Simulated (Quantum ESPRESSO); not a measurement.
TaO₂: projected density-of-states run (part 1 of 3)

The run: projected density-of-states run of TaO₂ (R-3m, 6 atoms in the cell). Method and program: Kohn-Sham DFT of a periodic cell, LDA, DFT+U, GBRV 1.5 LDA, spin-polarised (Quantum ESPRESSO 7.5).

The structure was built on a prototype by a generator; it need not be a known phase.

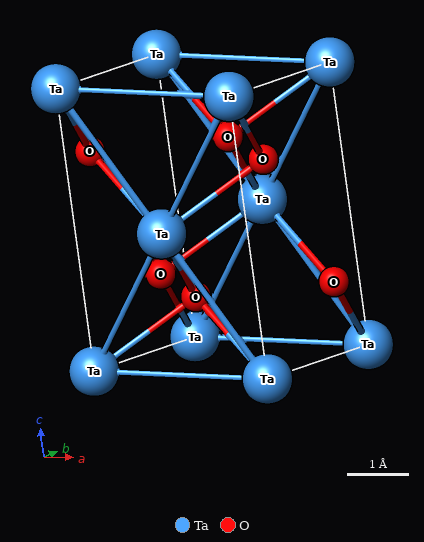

The input geometry (ball-and-stick view of the reduced cell, seen slightly off an axis).

### Input
```
&CONTROL
  calculation = 'scf'
  prefix = 'pwscf'
  outdir = './tmp'
  pseudo_dir = './pseudo'
  tprnfor = .true.
  disk_io = 'low'
/
&SYSTEM
  ibrav = 0
  nat = 6
  ntyp = 4
  ecutwfc = 45
  ecutrho = 360
  nbnd = 37
  occupations = 'smearing'
  smearing = 'gaussian'
  degauss = 0.00367493
  nspin = 2
  starting_magnetization(1) = 0.0769
  starting_magnetization(2) = 0
  starting_magnetization(3) = -0.0769
  starting_magnetization(4) = -0
  nosym = .true.
/
&ELECTRONS
  conv_thr = 2.4d-07
  electron_maxstep = 120
  mixing_beta = 0.3
  mixing_ndim = 12
  startingpot = 'file'
  mixing_fixed_ns = 12
/
ATOMIC_SPECIES
Ta1  180.9479 ta_lda_v1.uspp.F.UPF
O1    15.9990 o_lda_v1.2.uspp.F.UPF
Ta2  180.9479 ta_lda_v1.uspp.F.UPF
O2    15.9990 o_lda_v1.2.uspp.F.UPF
CELL_PARAMETERS angstrom
   0.0000000000   -1.7644314200   -9.2396956000
  -3.0560848800    0.0000000000    0.0000000000
   0.0000000000    1.7644314300   -4.6198478000
ATOMIC_POSITIONS crystal
Ta1    0.0000000000    0.0000000000    0.0000000000
O1     0.7480000000    0.0000000000    0.7480000000
O1     0.2520000000    0.0000000000    0.2520000000
Ta2    0.5000000000    0.5000000000    0.0000000000
O2     0.2480000000    0.5000000000    0.7480000000
O2     0.7520000000    0.5000000000    0.2520000000
K_POINTS automatic
2 3 3 0 0 0
HUBBARD {ortho-atomic}
U Ta1-5d 2.0
U Ta2-5d 2.0
```

### File nscf.in
```
&CONTROL
  calculation = 'nscf'
  prefix = 'pwscf'
  outdir = './tmp'
  pseudo_dir = './pseudo'
  disk_io = 'low'
/
&SYSTEM
  ibrav = 0
  nat = 6
  ntyp = 4
  ecutwfc = 45
  ecutrho = 360
  nbnd = 37
  occupations = 'tetrahedra_opt'
  nspin = 2
  starting_magnetization(1) = 0.0769
  starting_magnetization(2) = 0
  starting_magnetization(3) = -0.0769
  starting_magnetization(4) = -0
  nosym = .true.
/
&ELECTRONS
  conv_thr = 1d-08
  electron_maxstep = 120
  mixing_beta = 0.3
  mixing_ndim = 12
  startingpot = 'file'
  mixing_fixed_ns = 12
/
ATOMIC_SPECIES
Ta1  180.9479 ta_lda_v1.uspp.F.UPF
O1    15.9990 o_lda_v1.2.uspp.F.UPF
Ta2  180.9479 ta_lda_v1.uspp.F.UPF
O2    15.9990 o_lda_v1.2.uspp.F.UPF
CELL_PARAMETERS angstrom
   0.0000000000   -1.7644314200   -9.2396956000
  -3.0560848800    0.0000000000    0.0000000000
   0.0000000000    1.7644314300   -4.6198478000
ATOMIC_POSITIONS crystal
Ta1    0.0000000000    0.0000000000    0.0000000000
O1     0.7480000000    0.0000000000    0.7480000000
O1     0.2520000000    0.0000000000    0.2520000000
Ta2    0.5000000000    0.5000000000    0.0000000000
O2     0.2480000000    0.5000000000    0.7480000000
O2     0.7520000000    0.5000000000    0.2520000000
K_POINTS automatic
3 5 5 0 0 0
HUBBARD {ortho-atomic}
U Ta1-5d 2.0
U Ta2-5d 2.0
```

### File projwfc.in
```
&PROJWFC
  prefix = 'pwscf'
  outdir = './tmp'
  filpdos = 'p'
  Emin = -3
  Emax = 22
  DeltaE = 0.05
/
```

### File start.in
```
&CONTROL
  calculation = 'scf'
  prefix = 'pwscf'
  outdir = './tmp'
  pseudo_dir = './pseudo'
  disk_io = 'nowf'
/
&SYSTEM
  ibrav = 0
  nat = 6
  ntyp = 4
  ecutwfc = 45
  ecutrho = 360
  nbnd = 37
  occupations = 'smearing'
  smearing = 'gaussian'
  degauss = 0.00367493
  nspin = 2
  starting_magnetization(1) = 0.0769
  starting_magnetization(2) = 0
  starting_magnetization(3) = -0.0769
  starting_magnetization(4) = -0
  nosym = .true.
/
&ELECTRONS
  conv_thr = 2.4d-07
  electron_maxstep = 1
  mixing_beta = 0.3
  mixing_ndim = 12
  scf_must_converge = .false.
/
ATOMIC_SPECIES
Ta1  180.9479 ta_lda_v1.uspp.F.UPF
O1    15.9990 o_lda_v1.2.uspp.F.UPF
Ta2  180.9479 ta_lda_v1.uspp.F.UPF
O2    15.9990 o_lda_v1.2.uspp.F.UPF
CELL_PARAMETERS angstrom
   0.0000000000   -1.7644314200   -9.2396956000
  -3.0560848800    0.0000000000    0.0000000000
   0.0000000000    1.7644314300   -4.6198478000
ATOMIC_POSITIONS crystal
Ta1    0.0000000000    0.0000000000    0.0000000000
O1     0.7480000000    0.0000000000    0.7480000000
O1     0.2520000000    0.0000000000    0.2520000000
Ta2    0.5000000000    0.5000000000    0.0000000000
O2     0.2480000000    0.5000000000    0.7480000000
O2     0.7520000000    0.5000000000    0.2520000000
K_POINTS automatic
2 3 3 0 0 0
HUBBARD {ortho-atomic}
U Ta1-5d 2.0
U Ta2-5d 2.0
```

Launch command:
```bash
OMP_NUM_THREADS=1 pw.x -in start.in > start.out
cp occup.txt tmp/pwscf.save/occup.txt
OMP_NUM_THREADS=1 pw.x -in pw.in > pw.out
OMP_NUM_THREADS=1 pw.x -in nscf.in > nscf.out
OMP_NUM_THREADS=1 projwfc.x -in projwfc.in > projwfc.out
```

### The program's output
```
This program is part of the open-source Quantum ESPRESSO suite
     for quantum simulation of materials; please cite
         "P. Giannozzi et al., J. Phys.:Condens. Matter 21 395502 (2009);
         "P. Giannozzi et al., J. Phys.:Condens. Matter 29 465901 (2017);
         "P. Giannozzi et al., J. Chem. Phys. 152 154105 (2020);
          URL
     in publications or presentations arising from this work. More details at

     G-vector sticks info
     --------------------
     sticks:   dense  smooth     PW     G-vecs:    dense   smooth      PW
     Sum        2937    1471    459                58221    20637    3621

     Using Slab Decomposition

     bravais-lattice index     =            0
     lattice parameter (alat)  =      17.7760  a.u.
     unit-cell volume          =     504.3311 (a.u.)^3
     number of atoms/cell      =            6
     number of atomic types    =            4
     number of electrons       =        50.00
     number of Kohn-Sham states=           37
     kinetic-energy cutoff     =      45.0000  Ry
     charge density cutoff     =     360.0000  Ry
     scf convergence threshold =      2.4E-07
     mixing beta               =       0.3000
     number of iterations used =           12  plain     mixing
     Exchange-correlation= SLA  PZ   NOGX NOGC
                           (   1   1   0   0   0   0   0)
     Hubbard projectors: ortho-atomic
     Hubbard parameters of DFT+U (Dudarev formulation) in eV:
     U(Ta1-5d) =  2.0000
     U(Ta2-5d) =  2.0000

     Internal variables: lda_plus_u =T, lda_plus_u_kind = 0

     Internal variables: orbital_resolved =F, hub_pot_fix =F, apply_U = F

     celldm(1)=  17.776005  celldm(2)=   0.000000  celldm(3)=   0.000000
     celldm(4)=   0.000000  celldm(5)=   0.000000  celldm(6)=   0.000000

     crystal axes: (cart. coord. in units of alat)
               a(1) = (   0.000000  -0.187573  -0.982251 )
               a(2) = (  -0.324885   0.000000   0.000000 )
               a(3) = (   0.000000   0.187573  -0.491125 )

     reciprocal axes: (cart. coord. in units 2 pi/alat)
               b(1) = ( -0.000000 -1.777089 -0.678713 )
               b(2) = ( -3.078009  0.000000 -0.000000 )
               b(3) = (  0.000000  3.554179 -0.678713 )

     PseudoPot. # 1 for Ta read from file:
     ta_lda_v1.uspp.F.UPF
     Pseudo is Ultrasoft + core correction, Zval = 13.0
     Generated by new atomic code, or converted to UPF format
     Using radial grid of  921 points,  7 beta functions with:
                l(1) =   0
                l(2) =   0
                l(3) =   1
                l(4) =   1
                l(5) =   2
                l(6) =   2
                l(7) =   3
     Q(r) pseudized with  6 coefficients,  rinner =    1.300   1.300   1.300
                                                       1.300   1.300   1.300
                                                       1.300

     PseudoPot. # 2 for O  read from file:
     o_lda_v1.2.uspp.F.UPF
     Pseudo is Ultrasoft + core correction, Zval =  6.0
     Generated by new atomic code, or converted to UPF format
     Using radial grid of  737 points,  5 beta functions with:
                l(1) =   0
                l(2) =   0
                l(3) =   1
                l(4) =   1
                l(5) =   2
     Q(r) pseudized with  8 coefficients,  rinner =    0.900   0.900   0.900
                                                       0.900   0.900

     PseudoPot. # 3 for Ta read from file:
     ta_lda_v1.uspp.F.UPF
     Pseudo is Ultrasoft + core correction, Zval = 13.0
     Generated by new atomic code, or converted to UPF format
     Using radial grid of  921 points,  7 beta functions with:
                l(1) =   0
                l(2) =   0
                l(3) =   1
                l(4) =   1
                l(5) =   2
                l(6) =   2
                l(7) =   3
     Q(r) pseudized with  6 coefficients,  rinner =    1.300   1.300   1.300
                                                       1.300   1.300   1.300
                                                       1.300

     PseudoPot. # 4 for O  read from file:
     o_lda_v1.2.uspp.F.UPF
     Pseudo is Ultrasoft + core correction, Zval =  6.0
     Generated by new atomic code, or converted to UPF format
     Using radial grid of  737 points,  5 beta functions with:
                l(1) =   0
                l(2) =   0
                l(3) =   1
                l(4) =   1
                l(5) =   2
     Q(r) pseudized with  8 coefficients,  rinner =    0.900   0.900   0.900
                                                       0.900   0.900

     atomic species   valence    mass     pseudopotential
     Ta1              13.00   180.94790     Ta( 1.00)
     O1                6.00    15.99900     O ( 1.00)
     Ta2              13.00   180.94790     Ta( 1.00)
     O2                6.00    15.99900     O ( 1.00)

     Starting magnetic structure
     atomic species   magnetization
     Ta1             0.077
     O1              0.000
     Ta2            -0.077
     O2             -0.000

     No symmetry found

   Cartesian axes

     site n.     atom                  positions (alat units)
         1        Ta1    tau(   1) = (   0.0000000   0.0000000   0.0000000  )
         2        O1     tau(   2) = (   0.0000000   0.0000000  -1.1020853  )
         3        O1     tau(   3) = (   0.0000000   0.0000000  -0.3712908  )
         4        Ta2    tau(   4) = (  -0.1624427  -0.0937863  -0.4911254  )
         5        O2     tau(   5) = (  -0.1624427   0.0937863  -0.6109600  )
         6        O2     tau(   6) = (  -0.1624427  -0.0937863  -0.8624161  )

     number of k points=    10  Gaussian smearing, width (Ry)=  0.0037
                       cart. coord. in units 2pi/alat
        k(    1) = (   0.0000000   0.0000000  -0.0000000), wk =   0.0555556
        k(    2) = (   0.0000000   1.1847262  -0.2262378), wk =   0.1111111
        k(    3) = (  -1.0260030   0.0000000  -0.0000000), wk =   0.1111111
        k(    4) = (  -1.0260030   1.1847262  -0.2262378), wk =   0.1111111
        k(    5) = (  -1.0260030  -1.1847262   0.2262378), wk =   0.1111111
        k(    6) = (   0.0000000   0.8885447   0.3393567), wk =   0.0555556
        k(    7) = (   0.0000000   2.0732709   0.1131189), wk =   0.1111111
        k(    8) = (  -1.0260030   0.8885447   0.3393567), wk =   0.1111111
        k(    9) = (  -1.0260030   2.0732709   0.1131189), wk =   0.1111111
        k(   10) = (  -1.0260030  -0.2961816   0.5655944), wk =   0.1111111

     Dense  grid:    58221 G-vectors     FFT dimensions: ( 108,  36,  60)

     Smooth grid:    20637 G-vectors     FFT dimensions: (  75,  25,  40)

     Generating pointlists ...
     new r_m :   0.0918 (alat units)  1.6321 (a.u.) for type    1
     new r_m :   0.0918 (alat units)  1.6321 (a.u.) for type    2
     new r_m :   0.0918 (alat units)  1.6321 (a.u.) for type    3
     new r_m :   0.0918 (alat units)  1.6321 (a.u.) for type    4

     The initial density is read from file :
     ./tmp/pwscf.save/charge-density

     negative rho (up, down):  9.834E-02 9.834E-02
     Number of Hubbard iterations with fixed ns = 12

     STARTING HUBBARD OCCUPATIONS:

     =================== HUBBARD OCCUPATIONS ===================
     ------------------------ ATOM    1 ------------------------
     Tr[ns(  1)] (up, down, total) =   1.00000  0.00000  1.00000
     Atomic magnetic moment for atom   1 =   1.00000
     SPIN  1
     eigenvalues:
       0.000  0.000  0.000  0.000  1.000
     eigenvectors (columns):
       0.000  0.000  0.000  0.000  1.000
       1.000  0.000  0.000  0.000  0.000
       0.000  1.000  0.000  0.000  0.000
       0.000  0.000  1.000  0.000  0.000
       0.000  0.000  0.000  1.000  0.000
     occupation matrix ns (before diag.):
       1.000  0.000  0.000  0.000  0.000
       0.000  0.000  0.000  0.000  0.000
       0.000  0.000  0.000  0.000  0.000
       0.000  0.000  0.000  0.000  0.000
       0.000  0.000  0.000  0.000  0.000
     SPIN  2
     eigenvalues:
       0.000  0.000  0.000  0.000  0.000
     eigenvectors (columns):
       1.000  0.000  0.000  0.000  0.000
       0.000  1.000  0.000  0.000  0.000
       0.000  0.000  1.000  0.000  0.000
       0.000  0.000  0.000  1.000  0.000
       0.000  0.000  0.000  0.000  1.000
     occupation matrix ns (before diag.):
       0.000  0.000  0.000  0.000  0.000
       0.000  0.000  0.000  0.000  0.000
       0.000  0.000  0.000  0.000  0.000
       0.000  0.000  0.000  0.000  0.000
       0.000  0.000  0.000  0.000  0.000
     ------------------------ ATOM    4 ------------------------
     Tr[ns(  4)] (up, down, total) =   0.00000  1.00000  1.00000
     Atomic magnetic moment for atom   4 =  -1.00000
     SPIN  1
     eigenvalues:
       0.000  0.000  0.000  0.000  0.000
     eigenvectors (columns):
       1.000  0.000  0.000  0.000  0.000
       0.000  1.000  0.000  0.000  0.000
       0.000  0.000  1.000  0.000  0.000
       0.000  0.000  0.000  1.000  0.000
       0.000  0.000  0.000  0.000  1.000
     occupation matrix ns (before diag.):
       0.000  0.000  0.000  0.000  0.000
       0.000  0.000  0.000  0.000  0.000
       0.000  0.000  0.000  0.000  0.000
       0.000  0.000  0.000  0.000  0.000
       0.000  0.000  0.000  0.000  0.000
     SPIN  2
     eigenvalues:
       0.000  0.000  0.000  0.000  1.000
     eigenvectors (columns):
       0.000  0.000  0.000  0.000  1.000
       1.000  0.000  0.000  0.000  0.000
       0.000  1.000  0.000  0.000  0.000
       0.000  0.000  1.000  0.000  0.000
       0.000  0.000  0.000  1.000  0.000
     occupation matrix ns (before diag.):
       1.000  0.000  0.000  0.000  0.000
       0.000  0.000  0.000  0.000  0.000
       0.000  0.000  0.000  0.000  0.000
       0.000  0.000  0.000  0.000  0.000
       0.000  0.000  0.000  0.000  0.000

     Number of occupied Hubbard levels =    2.0000

     Atomic wfc used for Hubbard projectors are orthogonalized

     Starting wfcs are   42 randomized atomic wfcs

     Self-consistent Calculation

     iteration #  1     ecut=    45.00 Ry     beta= 0.30
     Davidson diagonalization with overlap
     c_bands:  2 eigenvalues not converged
     c_bands:  1 eigenvalues not converged
     c_bands:  1 eigenvalues not converged
     ethr =  1.00E-05,  avg # of iterations = 15.8

     =================== HUBBARD OCCUPATIONS ===================
     ------------------------ ATOM    1 ------------------------
     Tr[ns(  1)] (up, down, total) =   3.91970  3.74757  7.66728
     Atomic magnetic moment for atom   1 =   0.17213
     SPIN  1
     eigenvalues:
       0.654  0.660  0.841  0.862  0.904
     eigenvectors (columns):
      -0.000  0.020 -0.000  0.013 -1.000
      -0.803  0.000  0.596 -0.000 -0.000
       0.000  0.787  0.000  0.616  0.023
      -0.000 -0.616  0.000  0.788 -0.002
       0.596 -0.000  0.803 -0.000 -0.000
     occupation matrix ns (before diag.):
       0.904 -0.000 -0.004  0.003  0.000
      -0.000  0.720 -0.000 -0.000  0.089
      -0.004 -0.000  0.736  0.098 -0.000
       0.003 -0.000  0.098  0.785  0.000
       0.000  0.089 -0.000  0.000  0.774
     SPIN  2
     eigenvalues:
       0.644  0.647  0.790  0.824  0.842
     eigenvectors (columns):
      -0.011 -0.000  0.974 -0.000  0.225
       0.000  0.811 -0.000 -0.586  0.000
      -0.804  0.000 -0.143  0.000  0.578
       0.595 -0.000 -0.174  0.000  0.785
      -0.000 -0.586 -0.000 -0.811  0.000
     occupation matrix ns (before diag.):
       0.793  0.000  0.005  0.010  0.000
       0.000  0.708 -0.000 -0.000  0.084
       0.005 -0.000  0.713  0.094 -0.000
       0.010 -0.000  0.094  0.770  0.000
       0.000  0.084 -0.000  0.000  0.763
     ------------------------ ATOM    4 ------------------------
     Tr[ns(  4)] (up, down, total) =   3.74769  3.91964  7.66734
     Atomic magnetic moment for atom   4 =  -0.17195
     SPIN  1
     eigenvalues:
       0.644  0.647  0.790  0.824  0.842
     eigenvectors (columns):
       0.011 -0.000  0.974  0.000  0.225
       0.002 -0.811 -0.000  0.586  0.000
       0.804  0.002 -0.143 -0.000  0.578
      -0.595 -0.002 -0.174 -0.000  0.785
      -0.002  0.586 -0.000  0.811  0.000
     occupation matrix ns (before diag.):
       0.793 -0.000  0.005  0.010  0.000
      -0.000  0.708 -0.000  0.000  0.084
       0.005 -0.000  0.713  0.094  0.000
       0.010  0.000  0.094  0.770  0.000
       0.000  0.084  0.000  0.000  0.763
     SPIN  2
     eigenvalues:
       0.654  0.660  0.841  0.862  0.904
     eigenvectors (columns):
      -0.000 -0.020 -0.000  0.013  1.000
      -0.803  0.001  0.596  0.000  0.000
      -0.001 -0.787 -0.000  0.616 -0.023
       0.001  0.616 -0.000  0.788  0.002
       0.596 -0.001  0.803  0.000  0.000
     occupation matrix ns (before diag.):
       0.904  0.000 -0.004  0.003  0.000
       0.000  0.720 -0.000  0.000  0.089
      -0.004 -0.000  0.736  0.098  0.000
       0.003  0.000  0.098  0.785  0.000
       0.000  0.089  0.000  0.000  0.774

     Number of occupied Hubbard levels =   15.3346

     RESET ns to initial values (iter <= mixing_fixed_ns)

     negative rho (up, down):  9.906E-02 9.907E-02

     total energy              =    -402.90084520 Ry
     estimated scf accuracy    <      31.42583855 Ry

     total magnetization       =     0.00 Bohr mag/cell
     absolute magnetization    =     0.53 Bohr mag/cell

     iteration #  2     ecut=    45.00 Ry     beta= 0.30
     Davidson diagonalization with overlap
     ethr =  1.00E-02,  avg # of iterations =  2.5

     RESET ns to initial values (iter <= mixing_fixed_ns)

     negative rho (up, down):  9.832E-02 9.832E-02

     total energy              =    -412.84983434 Ry
     estimated scf accuracy    <       5.17909467 Ry

     total magnetization       =     0.00 Bohr mag/cell
     absolute magnetization    =     1.08 Bohr mag/cell

     iteration #  3     ecut=    45.00 Ry     beta= 0.30
     Davidson diagonalization with overlap
     ethr =  1.00E-02,  avg # of iterations =  1.1

     RESET ns to initial values (iter <= mixing_fixed_ns)

     negative rho (up, down):  9.833E-02 9.833E-02

     total energy              =    -413.08823846 Ry
     estimated scf accuracy    <       0.83481132 Ry

     total magnetization       =     0.00 Bohr mag/cell
     absolute magnetization    =     1.15 Bohr mag/cell

     iteration #  4     ecut=    45.00 Ry     beta= 0.30
     Davidson diagonalization with overlap
     ethr =  1.67E-03,  avg # of iterations =  1.3

     RESET ns to initial values (iter <= mixing_fixed_ns)

     negative rho (up, down):  9.826E-02 9.826E-02

     total energy              =    -412.95656574 Ry
     estimated scf accuracy    <       0.44483707 Ry

     total magnetization       =     0.00 Bohr mag/cell
     absolute magnetization    =     1.22 Bohr mag/cell

     iteration #  5     ecut=    45.00 Ry     beta= 0.30
     Davidson diagonalization with overlap
     ethr =  8.90E-04,  avg # of iterations =  2.1

     RESET ns to initial values (iter <= mixing_fixed_ns)

     negative rho (up, down):  9.854E-02 9.854E-02

     total energy              =    -412.98708657 Ry
     estimated scf accuracy    <       0.04953434 Ry

     total magnetization       =    -0.00 Bohr mag/cell
     absolute magnetization    =     1.31 Bohr mag/cell

     iteration #  6     ecut=    45.00 Ry     beta= 0.30
     Davidson diagonalization with overlap
     ethr =  9.91E-05,  avg # of iterations =  4.2

     RESET ns to initial values (iter <= mixing_fixed_ns)

     negative rho (up, down):  9.890E-02 9.890E-02

     total energy              =    -412.97544456 Ry
     estimated scf accuracy    <       0.02684611 Ry
```

Cost: the Quantum ESPRESSO run behind this (6 atoms in its input) needed 10 min of wall time on one thread of Arm Neoverse V1. The host was shared, so the time is rough.
